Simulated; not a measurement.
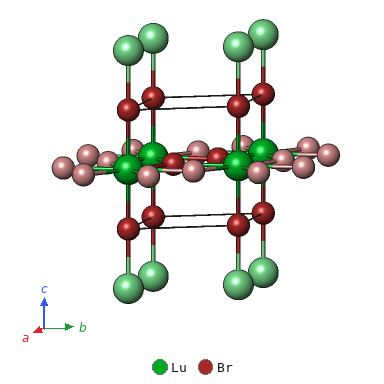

This ball-and-stick model is shown slightly off an axis. Atoms at the boundary of the unit cell (the box) are drawn once for each face, edge or corner they touch. Atoms of adjacent cells appear where they bond to atoms in the box, in fainter colours. Cell: a = 5.27 Å, b = 5.27 Å, c = 5.46 Å, α = 90.00°, β = 90.00°, γ = 120.00°.

The initial geometry was a random cell made by a generator, so it need not be a real form of the compound. Earlier steps of the study may have refined or changed the cell and positions. It was run through an electronic-structure code as a DFT input.

> What can be read from this drawing?

The formula is LuBr3. Within 0.01 Å the space group is P6/mmm (No. 191), primitive hexagonal. One cell contains 1 Lu, 3 Br, 4 atoms in all. Every Lu atom has eight Br at about 2.7 to 3.0 Å as neighbours. The bonds build a three-dimensional framework.

The numbers come from DFT PBE, scalar-relativistic, plane waves, PAW, using an energy cutoff of 420 eV, k-point mesh 6×6×6, Gaussian smearing of 0.02 eV, no spin polarisation.

> How large a gap does the method give, if there is one?

A semiconductor at this level, with a gap of 2.31 eV, indirect.

> List the Bader charges.

Lu +2.00 e; Br -0.67 e.

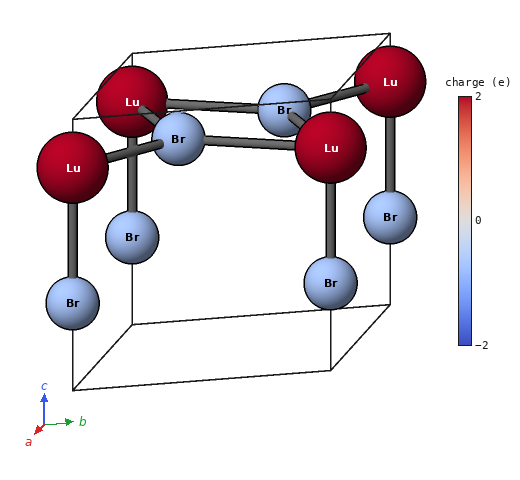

The atoms coloured by those charges. The run's cell of 4 atoms is drawn, so axes and origin can differ from the first picture.

> Do the forces and the stress vanish for this geometry?

Yes. All forces vanish to within 0.01 eV/Å. The pressure is 0.0 GPa, close to zero.

Time and hardware: the PBE single point behind this (4 atoms in its input) took 82 s (wall time) on one thread of Arm Neoverse V2, with a peak memory of 0.62 GiB. Launch command: `dft run input.yaml --threads 1 --pin off --max-ram 2560MiB --backend cpu --events-out ev --progress --plain --runs-dir out`. The host was shared, so the time is rough. The program was a development build.
